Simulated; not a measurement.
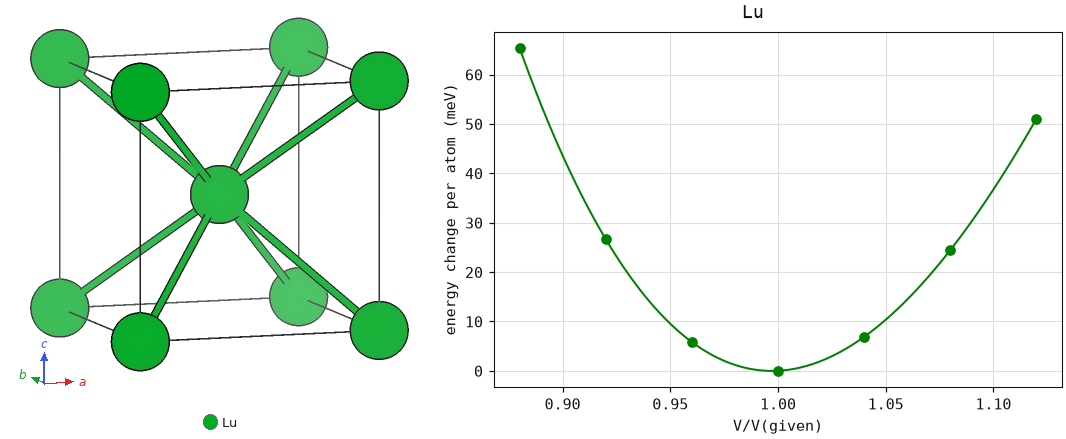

The picture above shows the energy change per atom against V/V(given) for Lu, space group Im-3m (No. 229). The conventional cell is drawn beside the plot.

The given structure:
```
Lu
1.0
    -1.95059    1.95059    1.95059
     1.95059   -1.95059    1.95059
     1.95059    1.95059   -1.95059
Lu
1
Direct
  0.00000 0.00000 0.00000
```

Method: plane-wave DFT, scalar-relativistic PAW made under PBE with cores redone for the functional, no dispersion; the given relaxed cell is scaled uniformly, energy at zero smearing counts from the unscaled cell, pressure at the given Fermi-Dirac smearing is positive in compression. Level: PBE, no spin polarisation.

wave cutoff 420 eV; smearing width 0.1 eV; k mesh 13×13×13.

V(given) is 29.69 Å³/atom.

From this curve and the settings, what does the calculation give for the pressure at the same points?

The pressure falls from 6.69 GPa at V/V(given) 0.88 to −4.07 GPa at 1.12, and changes sign near 1.00.

| V/V(given) | pressure (GPa) |
| --- | --- |
| 0.88 | 6.69 |
| 0.92 | 4.08 |
| 0.96 | 1.87 |
| 1.00 | 0.00 |
| 1.04 | −1.58 |
| 1.08 | −2.92 |
| 1.12 | −4.07 |

Run times: 7 timed runs behind this (PBE equation of state) took 4.4 to 10 s of wall time each (median 8.8 s), on one thread of Intel Xeon Platinum 8259CL (Skylake/Cascade Lake). Launch command: `dft run input.yaml --threads 1 --pin off --max-ram 3584MiB --backend cpu --events-out ev --progress --plain --runs-dir out`. The hosts were shared with other jobs. The program was a development build.
